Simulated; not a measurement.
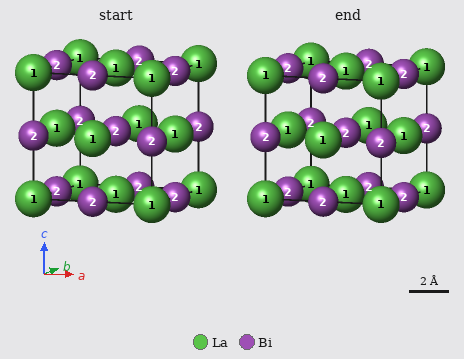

The structure of a crystal of LaBi (built on the rocksalt type) before (left) and after (right) a relaxation, at one scale.

Style: spheres-only. Shown: the conventional cell (4 times the calculation's cell), slightly off an axis. Lengths and directions refer to the drawn axes.

Computed with DFT, LDA, plane waves, PAW.

The input:
```yaml
crystal:
  lattice:
    - [0.0, 3.3320965798, 3.3320965798]
    - [3.3320965798, 0.0, 3.3320965798]
    - [3.3320965798, 3.3320965798, 0.0]
  atoms:
    - { symbol: La, position: [0.0, 0.0, 0.0] }
    - { symbol: Bi, position: [0.5, 0.5, 0.5] }
kpoints:
  mp_grid: { grid: [6, 6, 6] }
hamiltonian:
  xc: lda
scf:
  occupations: { method: fermi_dirac, width: 0.02 }
relax:
  f_tol: 0.005
  cell: {}
output:
  write_density: true
  write_potential: true
  elf: true
  volumetric_format: npy
```

Launched with:
```bash
dft run input.yaml --threads 4 --pin off --max-ram 7372MiB --backend cpu --events-out ev --progress --plain --runs-dir out
```

Question: Describe what moved and what it gained.

Answer: After 3 accepted moves (4 points after the start) the energy has fallen by 29.9 meV per atom. All forces vanish by symmetry, so only the cell relaxes. Pressure: −3.50 GPa at the start and −0.01 GPa at the end. At 1 point the geometry stayed and the basis and grid were re-selected for the new cell (energy shift of 0.2 meV per atom at most each time). No atom moves by more than 0.005 Å relative to the cell. The drawn cell changes as follows: a = b = c 6.664 → 6.507 Å (−2.4 %); the volume changes by −6.9 %. Near-neighbour distances that change, for instance: La1–Bi2 3.332 → 3.253 Å. The space group stays Fm-3m (No. 225). The run took 1.4 s on 4 threads of Intel(R) Xeon(R) 6975P-C (Granite Rapids) (shared host), peak memory 0.42 GiB.
